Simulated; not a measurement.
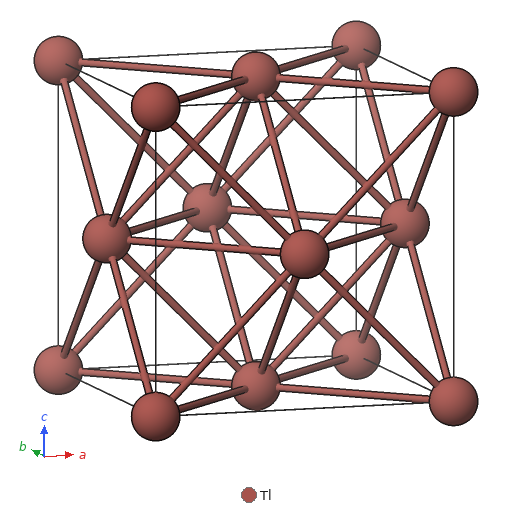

System: Tl, space group Fm-3m (No. 225). The picture shows the conventional cell.

Structure:
```xyz
1
Lattice="0.0000 2.4634 2.4634 2.4634 0.0000 2.4634 2.4634 2.4634 0.0000" Properties=species:S:1:pos:R:3 pbc="T T T"
Tl    0.0000    0.0000    0.0000
```

Input of one of the runs behind the figure:
```
crystal:
  lattice:
    - [0.0, 2.4300579771, 2.4300579771]
    - [2.4300579771, 0.0, 2.4300579771]
    - [2.4300579771, 2.4300579771, 0.0]
  atoms:
    - { symbol: Tl, position: [0.0, 0.0, 0.0] }
hamiltonian:
  xc: r2scan
  pseudopotentials:
    kind: paw
    paw:
      Tl: "pseudopotentials/Tl.paw"
basis:
  ecutwfc: 500
  fft_grid_basis: typed
kpoints:
  mp_grid: { grid: [12, 12, 12], shift: [0, 0, 0] }
magnetization:
  spin_polarized: false
scf:
  occupations: { method: fermi_dirac, width: 0.1 }
  lower_state_search: "off"
output:
  stress: true
```

Run as:
```bash
dft run input.yaml --threads 1 --pin off --max-ram 3584MiB --backend cpu --events-out ev --progress --plain --runs-dir out
```

Method: plane-wave DFT, scalar-relativistic PAW made under PBE with cores redone for the functional, no dispersion; the given relaxed cell is scaled uniformly, energy at zero smearing counts from the unscaled cell, pressure at the given Fermi-Dirac smearing is positive in compression. Level: r2SCAN, no spin polarisation.

wave cutoff 500 eV; smearing width 0.1 eV; k mesh 12×12×12.

V(given) is 29.90 Å³/atom.

Describe the result: the energy change per atom and pressure against V/V(given). The V/V(given) takes the values 0.88, 0.92, 0.96, 1.00, 1.04, 1.08, 1.12.

A third-order Birch–Murnaghan fit gives V0 = 29.86 Å³/atom, B0 = 32.3 GPa and B′ = 5.4. The energy change per atom is 55.80 meV at V/V(given) 0.88 and 34.74 meV at 1.12; the lowest computed point is at V/V(given) 1.00 (0.00 meV), in a single well. The pressure falls from 5.82 GPa at V/V(given) 0.88 to −2.66 GPa at 1.12, and changes sign near 1.00.

| V/V(given) | energy change per atom (meV) | pressure (GPa) |
| --- | --- | --- |
| 0.88 | 55.80 | 5.82 |
| 0.92 | 22.34 | 3.38 |
| 0.96 | 4.95 | 1.49 |
| 1.00 | 0.00 | 0.03 |
| 1.04 | 4.68 | −1.11 |
| 1.08 | 16.82 | −1.98 |
| 1.12 | 34.74 | −2.66 |

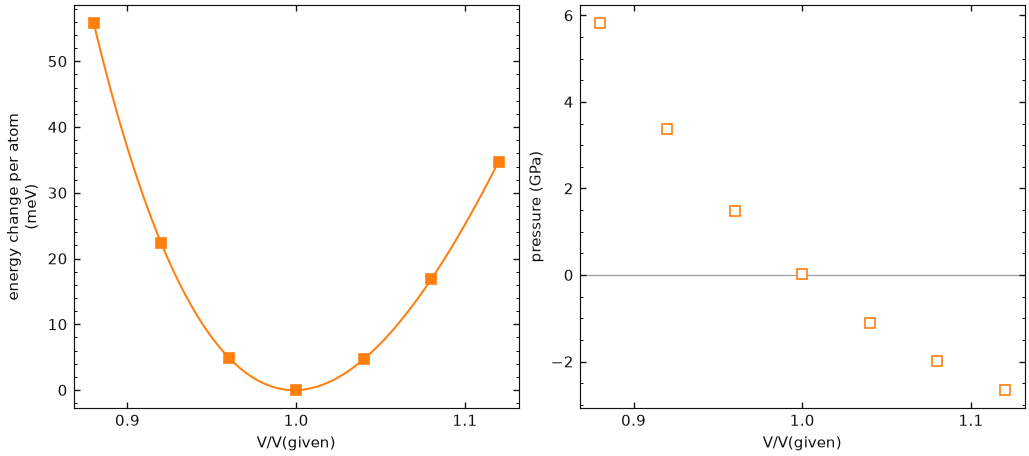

Cost: 7 timed runs behind this (r2SCAN equation of state) needed 3.7 to 6.7 s of wall time each (median 5 s), on one thread of Intel Xeon Platinum 8259CL (Skylake/Cascade Lake). The hosts were shared, so the times are rough. The program was a development build.
